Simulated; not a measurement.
Given this structure, the geometry relaxed with DFT, LDA (PW92), plane waves (420 eV) with PAW, scalar-relativistic; the starting structure was generated, so it need not be a known form of this composition, written in its standard cell:

```
Co
1.0
     4.29096    0.00000    0.00000
     0.00000    4.29096    0.00000
     0.00000    0.00000    4.29096
Co
8
Cartesian
  0.0000 0.0000 0.0000
  2.1455 2.1455 2.1455
  1.0727 0.0000 2.1455
  3.2182 0.0000 2.1455
  2.1455 1.0727 0.0000
  2.1455 3.2182 0.0000
  0.0000 2.1455 1.0727
  0.0000 2.1455 3.2182
```

> Predict the [210] zone-axis pattern (300 kV, kinematic, B = 0.3 Å²).

The spots form a rectangular net whose two shortest vectors correspond to d = 4.29 Å and 1.92 Å, 90.0° apart. They are 0 0 1 (itself extinct) and 1 -2 0. The pattern has symmetry 2mm. A glide plane extinguishes reflections such as 1 -2 -2, 1 -2 2; a screw axis and a glide plane both extinguish reflections such as 0 0 1, 0 0 3, 0 0 5; reflections such as 1 -2 -6 are allowed by the space group but vanish because the atoms sit on special positions; reflections such as 2 -4 -2, 2 -4 2 are allowed by the space group alone, but for these atoms absent or too weak to see.

Strongest reflections with d > 0.80 Å, one of each family (|F|² from tabulated Gaussian fits of the electron scattering factors, times a small damping for the curvature of the Ewald sphere):

```
   hkl  d (Å)  I (strongest = 100)
 0 0 2  2.145                  100
 0 0 4  1.073                   89
1 -2 0  1.919                   81
1 -2 1  1.752                   68
1 -2 3  1.147                   27
2 -4 0  0.959                   16
```

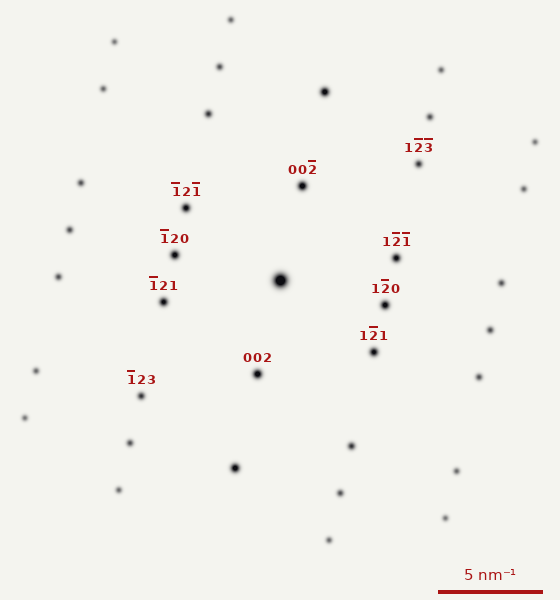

Calculated pattern, seen from the source side with [210] pointing towards the source.

Cost: the run behind this (8 atoms in its input) took 42 s of wall time on 2 threads (processor not recorded). The program was a development build.
